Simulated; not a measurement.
# Run report: Li2MoO3, geometry relaxation (part 3 of 3)

The same run, continued: Li2MoO3 (P-4m2, 6 atoms in the cell); DFT, PBEsol, plane waves, PAW, no spin polarisation; cutoff 420 eV, 8×8×4 k-mesh, Fermi–Dirac smearing of 0.03 eV. The structure was built on a prototype by a generator; it need not be a known phase.

Geometry of the input (Å; fractional positions):
```
2.8986  0.0000  0.0000
0.0000  2.8986  0.0000
0.0000  0.0000  6.3586
Li 0.0000  0.5000  0.7372
Li 0.5000  0.0000  0.2628
Mo 0.0000  0.0000  0.0000
O  0.5000  0.5000  0.0000
O  0.0000  0.5000  0.3774
O  0.5000  0.0000  0.6226
```

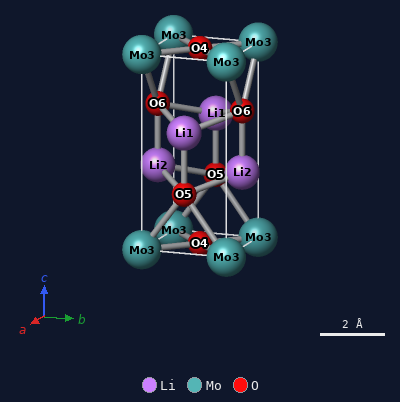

Fig. 1: The geometry at step 7 of the log (ball-and-stick view of the cell of the calculation, seen slightly off an axis; atoms are numbered from 1 in the order of the input).

**File rho_z.tsv**
```
# z_ang	rho[e/angstrom^3]
# format = dft-planar-average/11
# lattice	2.848953379	-0.000000000	-0.000000000
# lattice	-0.000000000	2.848953379	0.000000000
# lattice	-0.000000000	0.000000000	6.329037170
# sites	6
# site	3	0.000000000	1.424476689	3.905180496
# site	3	1.424476689	0.000000000	2.423856675
# site	42	-0.000000000	0.000000000	-0.000000000
# site	8	1.424476689	1.424476689	-0.000000000
# site	8	0.000000000	1.424476689	1.910420503
# site	8	1.424476689	0.000000000	4.418616668
0.000000	2.162826e0
0.140645	2.066038e0
0.281291	1.774248e0
0.421936	1.340747e0
0.562581	8.986419e-1
0.703226	5.611396e-1
0.843872	3.597594e-1
0.984517	2.710563e-1
1.125162	2.585825e-1
1.265807	3.048977e-1
1.406453	4.139130e-1
1.547098	5.793080e-1
1.687743	7.543116e-1
1.828389	8.764190e-1
1.969034	9.283546e-1
2.109679	9.377581e-1
2.250324	9.122498e-1
2.390970	8.208333e-1
2.531615	6.438944e-1
2.672260	4.183649e-1
2.812905	2.267850e-1
2.953551	1.237723e-1
3.094196	9.151600e-2
3.234841	9.151600e-2
3.375486	1.237723e-1
3.516132	2.267850e-1
3.656777	4.183649e-1
3.797422	6.438944e-1
3.938068	8.208333e-1
4.078713	9.122498e-1
4.219358	9.377581e-1
4.360003	9.283546e-1
4.500649	8.764190e-1
4.641294	7.543116e-1
4.781939	5.793080e-1
4.922584	4.139130e-1
5.063230	3.048977e-1
5.203875	2.585825e-1
5.344520	2.710563e-1
5.485166	3.597594e-1
5.625811	5.611396e-1
5.766456	8.986419e-1
5.907101	1.340747e0
6.047747	1.774248e0
6.188392	2.066038e0
```

**File v_z.tsv**
```
# z_ang	v_es[eV]	v_tot[eV]
# format = dft-planar-average/11
# xc	pbesol
# density_cutoff_ev	1680
# datasets	Li=:simpson_from_first_knot:soft	Mo=:simpson_from_first_knot:soft:shift=-753884	O=:simpson_from_first_knot:soft:shift=-234619
# lattice	2.848953379	-0.000000000	-0.000000000
# lattice	-0.000000000	2.848953379	0.000000000
# lattice	-0.000000000	0.000000000	6.329037170
# sites	6
# site	3	0.000000000	1.424476689	3.905180496
# site	3	1.424476689	0.000000000	2.423856675
# site	42	-0.000000000	0.000000000	-0.000000000
# site	8	1.424476689	1.424476689	-0.000000000
# site	8	0.000000000	1.424476689	1.910420503
# site	8	1.424476689	0.000000000	4.418616668
0.000000	-1.839015e1	-3.617157e1
0.140645	-1.715601e1	-3.469564e1
0.281291	-1.365330e1	-3.046158e1
0.421936	-8.628112e0	-2.422637e1
0.562581	-2.682325e0	-1.672663e1
0.703226	2.886606e0	-9.533196e0
0.843872	6.924318e0	-4.128978e0
0.984517	9.639118e0	-5.409936e-1
1.125162	1.129258e1	1.378776e0
1.265807	1.153238e1	1.389778e0
1.406453	1.030079e1	-3.133780e-1
1.547098	8.617596e0	-2.506363e0
1.687743	6.896689e0	-4.599436e0
1.828389	5.214626e0	-6.609458e0
1.969034	4.054865e0	-8.011761e0
2.109679	3.734506e0	-8.342029e0
2.250324	4.276455e0	-7.514752e0
2.390970	5.567241e0	-5.610596e0
2.531615	7.504217e0	-2.807796e0
2.672260	9.062842e0	-2.316842e-1
2.812905	1.009017e1	1.770124e0
2.953551	1.104183e1	3.449695e0
3.094196	1.173401e1	4.385352e0
3.234841	1.173401e1	4.385352e0
3.375486	1.104183e1	3.449695e0
3.516132	1.009017e1	1.770124e0
3.656777	9.062842e0	-2.316842e-1
3.797422	7.504217e0	-2.807796e0
3.938068	5.567241e0	-5.610596e0
4.078713	4.276455e0	-7.514752e0
4.219358	3.734506e0	-8.342029e0
4.360003	4.054865e0	-8.011761e0
4.500649	5.214626e0	-6.609458e0
4.641294	6.896689e0	-4.599436e0
4.781939	8.617596e0	-2.506363e0
4.922584	1.030079e1	-3.133780e-1
5.063230	1.153238e1	1.389778e0
5.203875	1.129258e1	1.378776e0
5.344520	9.639118e0	-5.409936e-1
5.485166	6.924318e0	-4.128978e0
5.625811	2.886606e0	-9.533196e0
5.766456	-2.682325e0	-1.672663e1
5.907101	-8.628112e0	-2.422637e1
6.047747	-1.365330e1	-3.046158e1
6.188392	-1.715601e1	-3.469564e1
```

**Trajectory as extended XYZ (Å, eV, eV/Å), 12 frames, from step=1 to step=12**
```
6
Lattice="2.8986 0.0000 0.0000 0.0000 2.8986 0.0000 0.0000 0.0000 6.3586" Properties=species:S:1:pos:R:3:forces:R:3 step=1 energy=-6979.66916 pressure_GPa=5.93
Li    0.0000    1.4493    4.6878    0.0000   0.0000  -5.5434
Li    1.4493    0.0000    1.6708    0.0000   0.0000   5.5434
Mo    0.0000    0.0000    0.0000    0.0000   0.0000   0.0000
O     1.4493    1.4493    0.0000    0.0000   0.0000   0.0000
O     0.0000    1.4493    2.3997    0.0000   0.0000  -3.3067
O     1.4493    0.0000    3.9589    0.0000   0.0000   3.3067
6
Lattice="2.9272 0.0000 0.0000 0.0000 2.9272 0.0000 0.0000 0.0000 6.1867" Properties=species:S:1:pos:R:3:forces:R:3 step=2 energy=-6982.74322 pressure_GPa=-2.40
Li    0.0000    1.4636    4.3715    0.0000   0.0000  -4.2130
Li    1.4636    0.0000    1.8153    0.0000   0.0000   4.2130
Mo    0.0000    0.0000    0.0000    0.0000   0.0000   0.0000
O     1.4636    1.4636    0.0000    0.0000   0.0000   0.0000
O     0.0000    1.4636    2.1584    0.0000   0.0000  -3.0776
O     1.4636    0.0000    4.0284    0.0000   0.0000   3.0776
6
Lattice="2.9042 0.0000 0.0000 0.0000 2.9042 0.0000 0.0000 0.0000 6.1409" Properties=species:S:1:pos:R:3:forces:R:3 step=3 energy=-6984.96612 pressure_GPa=-1.06
Li    0.0000    1.4521    4.1532    0.0000   0.0000  -2.7948
Li    1.4521    0.0000    1.9877    0.0000   0.0000   2.7948
Mo    0.0000    0.0000    0.0000    0.0000   0.0000   0.0000
O     1.4521    1.4521    0.0000    0.0000   0.0000   0.0000
O     0.0000    1.4521    1.9620    0.0000   0.0000  -1.6228
O     1.4521    0.0000    4.1789    0.0000   0.0000   1.6228
6
Lattice="2.8642 0.0000 0.0000 0.0000 2.8642 0.0000 0.0000 0.0000 6.2697" Properties=species:S:1:pos:R:3:forces:R:3 step=4 energy=-6986.03921 pressure_GPa=1.55
Li    0.0000    1.4321    4.0474    0.0000   0.0000  -1.2156
Li    1.4321    0.0000    2.2223    0.0000   0.0000   1.2156
Mo    0.0000    0.0000    0.0000    0.0000   0.0000   0.0000
O     1.4321    1.4321    0.0000    0.0000   0.0000   0.0000
O     0.0000    1.4321    1.8843    0.0000   0.0000  -0.1565
O     1.4321    0.0000    4.3854    0.0000   0.0000   0.1565
6
Lattice="2.8488 0.0000 0.0000 0.0000 2.8488 0.0000 0.0000 0.0000 6.4481" Properties=species:S:1:pos:R:3:forces:R:3 step=5 energy=-6986.23861 pressure_GPa=-1.47
Li    0.0000    1.4244    4.0438    0.0000   0.0000  -0.3222
Li    1.4244    0.0000    2.4043    0.0000   0.0000   0.3222
Mo    0.0000    0.0000    0.0000    0.0000   0.0000   0.0000
O     1.4244    1.4244    0.0000    0.0000   0.0000   0.0000
O     0.0000    1.4244    1.9306    0.0000   0.0000  -0.0994
O     1.4244    0.0000    4.5175    0.0000   0.0000   0.0994
6
Lattice="2.8443 0.0000 0.0000 0.0000 2.8443 0.0000 0.0000 0.0000 6.3744" Properties=species:S:1:pos:R:3:forces:R:3 step=6 energy=-6986.26524 pressure_GPa=0.72
Li    0.0000    1.4221    3.9463    0.0000   0.0000  -0.0267
Li    1.4221    0.0000    2.4281    0.0000   0.0000   0.0267
Mo    0.0000    0.0000    0.0000    0.0000   0.0000   0.0000
O     1.4221    1.4221    0.0000    0.0000   0.0000   0.0000
O     0.0000    1.4221    1.8994    0.0000   0.0000   0.2531
O     1.4221    0.0000    4.4750    0.0000   0.0000  -0.2531
6
Lattice="2.8470 0.0000 0.0000 0.0000 2.8470 0.0000 0.0000 0.0000 6.3365" Properties=species:S:1:pos:R:3:forces:R:3 step=7 energy=-6986.27332 pressure_GPa=0.35
Li    0.0000    1.4235    3.9042    0.0000   0.0000   0.0415
Li    1.4235    0.0000    2.4323    0.0000   0.0000  -0.0415
Mo    0.0000    0.0000    0.0000    0.0000   0.0000   0.0000
O     1.4235    1.4235    0.0000    0.0000   0.0000   0.0000
O     0.0000    1.4235    1.9139    0.0000   0.0000  -0.0168
O     1.4235    0.0000    4.4226    0.0000   0.0000   0.0168
6
Lattice="2.8508 0.0000 0.0000 0.0000 2.8508 0.0000 0.0000 0.0000 6.3338" Properties=species:S:1:pos:R:3:forces:R:3 step=8 energy=-6986.27332 pressure_GPa=-0.11
Li    0.0000    1.4254    3.9087    0.0000   0.0000  -0.0009
Li    1.4254    0.0000    2.4251    0.0000   0.0000   0.0009
Mo    0.0000    0.0000    0.0000    0.0000   0.0000   0.0000
O     1.4254    1.4254    0.0000    0.0000   0.0000   0.0000
O     0.0000    1.4254    1.9111    0.0000   0.0000   0.0020
O     1.4254    0.0000    4.4228    0.0000   0.0000  -0.0020
6
Lattice="2.8502 0.0000 0.0000 0.0000 2.8502 0.0000 0.0000 0.0000 6.3323" Properties=species:S:1:pos:R:3:forces:R:3 step=9 energy=-6986.27348 pressure_GPa=0.01
Li    0.0000    1.4251    3.9076    0.0000   0.0000  -0.0007
Li    1.4251    0.0000    2.4247    0.0000   0.0000   0.0007
Mo    0.0000    0.0000    0.0000    0.0000   0.0000   0.0000
O     1.4251    1.4251    0.0000    0.0000   0.0000   0.0000
O     0.0000    1.4251    1.9110    0.0000   0.0000   0.0000
O     1.4251    0.0000    4.4213    0.0000   0.0000   0.0000
6
Lattice="2.8502 0.0000 0.0000 0.0000 2.8502 0.0000 0.0000 0.0000 6.3323" Properties=species:S:1:pos:R:3:forces:R:3 step=10 energy=-6986.26621 pressure_GPa=-0.27
Li    0.0000    1.4251    3.9076    0.0000   0.0000  -0.0008
Li    1.4251    0.0000    2.4247    0.0000   0.0000   0.0008
Mo    0.0000    0.0000    0.0000    0.0000   0.0000   0.0000
O     1.4251    1.4251    0.0000    0.0000   0.0000   0.0000
O     0.0000    1.4251    1.9110    0.0000   0.0000  -0.0011
O     1.4251    0.0000    4.4213    0.0000   0.0000   0.0011
6
Lattice="2.8490 0.0000 0.0000 0.0000 2.8490 0.0000 0.0000 0.0000 6.3290" Properties=species:S:1:pos:R:3:forces:R:3 step=11 energy=-6986.26660 pressure_GPa=-0.00
Li    0.0000    1.4245    3.9052    0.0000   0.0000   0.0000
Li    1.4245    0.0000    2.4239    0.0000   0.0000   0.0000
Mo    0.0000    0.0000    0.0000    0.0000   0.0000   0.0000
O     1.4245    1.4245    0.0000    0.0000   0.0000   0.0000
O     0.0000    1.4245    1.9104    0.0000   0.0000   0.0001
O     1.4245    0.0000    4.4186    0.0000   0.0000  -0.0001
6
Lattice="2.8490 0.0000 0.0000 0.0000 2.8490 0.0000 0.0000 0.0000 6.3290" Properties=species:S:1:pos:R:3:forces:R:3 step=12 energy=-6986.26625 pressure_GPa=-0.01
Li    0.0000    1.4245    3.9052    0.0000   0.0000   0.0000
Li    1.4245    0.0000    2.4239    0.0000   0.0000   0.0000
Mo    0.0000    0.0000    0.0000    0.0000   0.0000   0.0000
O     1.4245    1.4245    0.0000    0.0000   0.0000   0.0000
O     0.0000    1.4245    1.9104    0.0000   0.0000   0.0000
O     1.4245    0.0000    4.4186    0.0000   0.0000   0.0000
```

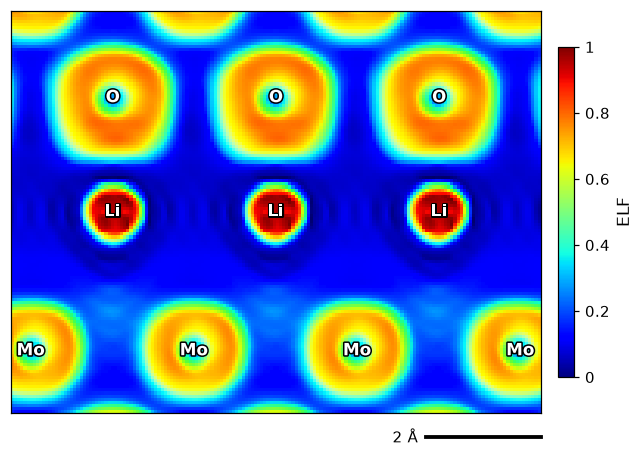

Fig. 2: ELF on the (010) plane of the conventional cell. The section cuts through Li, Mo and O sites. Li–O (1.99 Å): the ELF is about 0.50 at the midpoint. The strong features right at Li and Mo lie inside the PAW spheres (semicore, d or f shells) and say nothing about bonding. In a PAW calculation such maps are meaningful between the atoms, not at the nuclei.

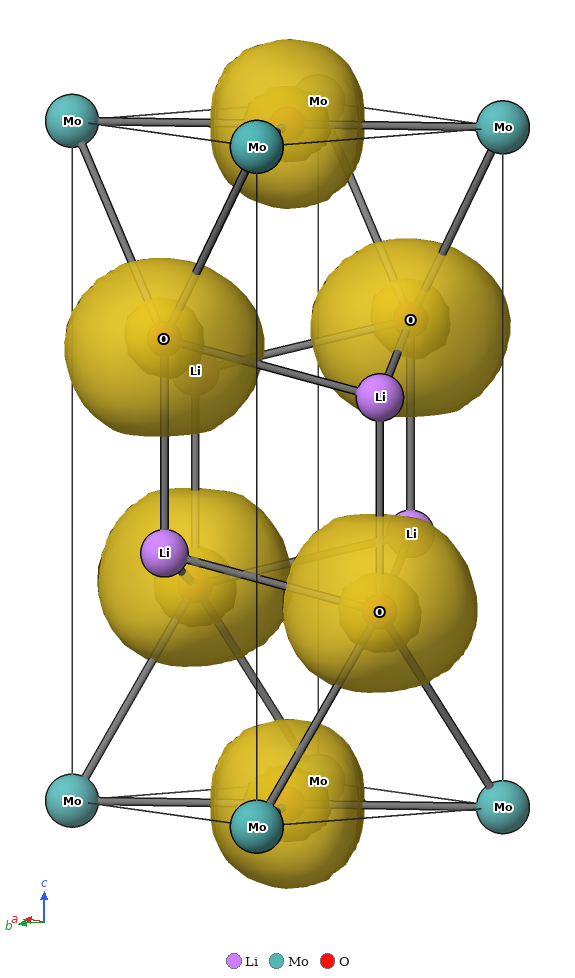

Fig. 3: Isosurface of the ELF at 0.7 (yellow), seen at an oblique angle. Core shells and regions of very low density are left out. Sticks mark near contacts. The outline is the cell set on symmetry axes. Profiles from the grid: Li–O (1.99 Å): the ELF is about 0.50 at the midpoint. Mo–O (2.01 Å): the ELF peaks at about 0.80 in the valence shell of O, 0.6 Å from its nucleus, and drops to about 0.15 between the two atoms.

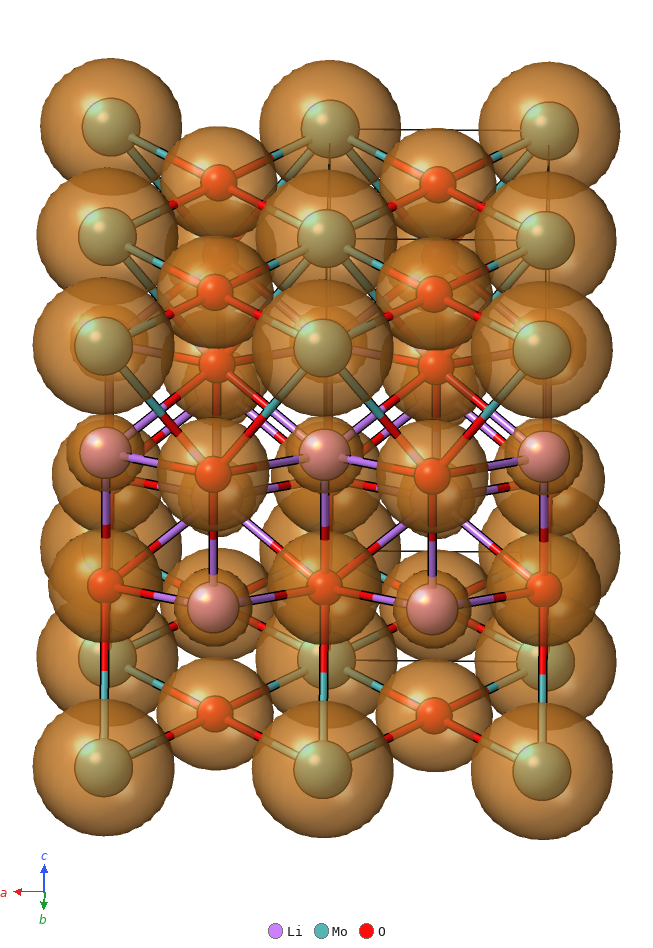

Fig. 4: Isosurface of the valence electron density at 1 e/Å³ (orange), seen at an oblique angle. Sticks mark near contacts. The outline is the cell set on symmetry axes. At this value the density breaks into separate islands; it holds about 70 % of the electrons treated as valence (semicore included). It is pinched off along the Li–O (1.99 Å), Mo–O (2.01 Å) and Li–O (2.08 Å) contacts. On the grid the lowest density along these lines, outside the cores, is 0.26 e/Å³ (Li–O, 1.99 Å), 0.75 e/Å³ (Mo–O, 2.01 Å) and 0.22 e/Å³ (Li–O, 2.08 Å).

Time and hardware: the PBEsol relaxation behind this (6 atoms in its input) needed 39 s of wall time on 2 threads of Arm Neoverse V1, with a peak memory of 0.39 GiB. Launch command: `dft run input.yaml --threads 2 --pin off --max-ram 2211MiB --backend cpu --events-out ev --progress --plain --runs-dir out`. The host was shared, and the program was a development build.
